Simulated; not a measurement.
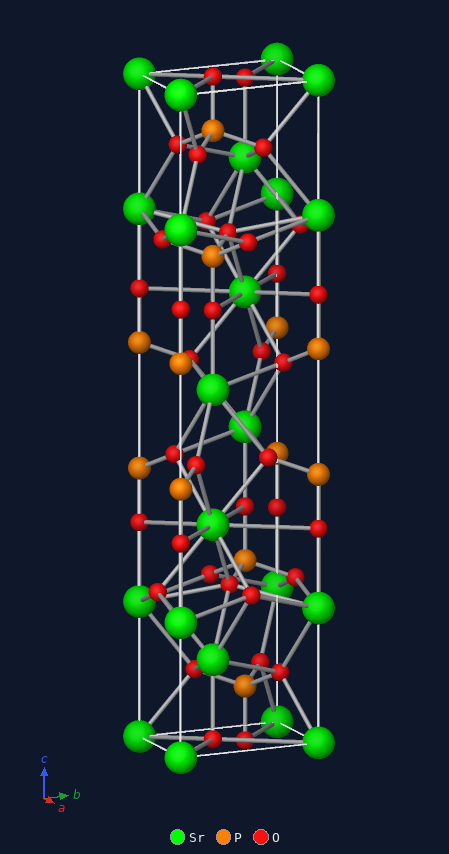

This ball-and-stick model is shown slightly off an axis. The frame is the conventional unit cell; atoms at its boundary are shown with their periodic copies. Cell: a = 5.41 Å, b = 5.41 Å, c = 19.24 Å, α = 90.00°, β = 90.00°, γ = 120.00°.

The structure is a generated cell, made by putting these elements into a known structure type (the compound may or may not exist in this form); no relaxation was done. A calculation with the program used it as input.

Question: In words:

Answer: Formula: Sr3P2O8. Its lattice is rhombohedral (trigonal R), its space group R-3m (No. 166). With Z = 3, the cell contains 9 Sr, 6 P, 24 O. Counting contacts within bonding distance, the coordination numbers are Sr 10 to 12 (mean 10.7), P 4 and O 5.

Method: DFT, PAW plane waves, PBE; a 420 eV plane-wave basis, k-points about 0.23 Å⁻¹ apart, Gaussian smearing of 0.19 eV, no spin polarisation.

Question: What is the band gap, if any?

Answer: An insulator at this level, with a gap of 5.78 eV on the k-mesh.

Question: List the Bader charges.

Answer: Sr +1.63 e; P +3.67 e; O -1.53 e.

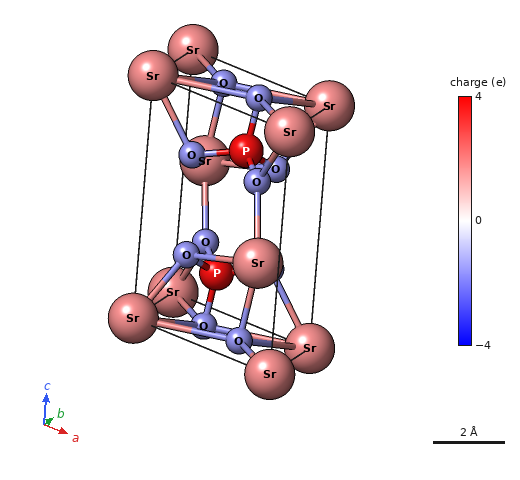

The atoms coloured by those charges. The run's cell of 13 atoms is drawn, so axes and origin can differ from the first picture.

Question: Is this an equilibrium geometry for the method given?

Answer: No. The largest force is 1.91 eV/Å, on O. The pressure is 2.7 GPa, so the cell would expand. The stress isn't hydrostatic: its largest component is 5.4 GPa in size.

The run behind this (13 atoms in its input) needed 1.8 min of wall time on one thread (processor not recorded). The program was a development build.
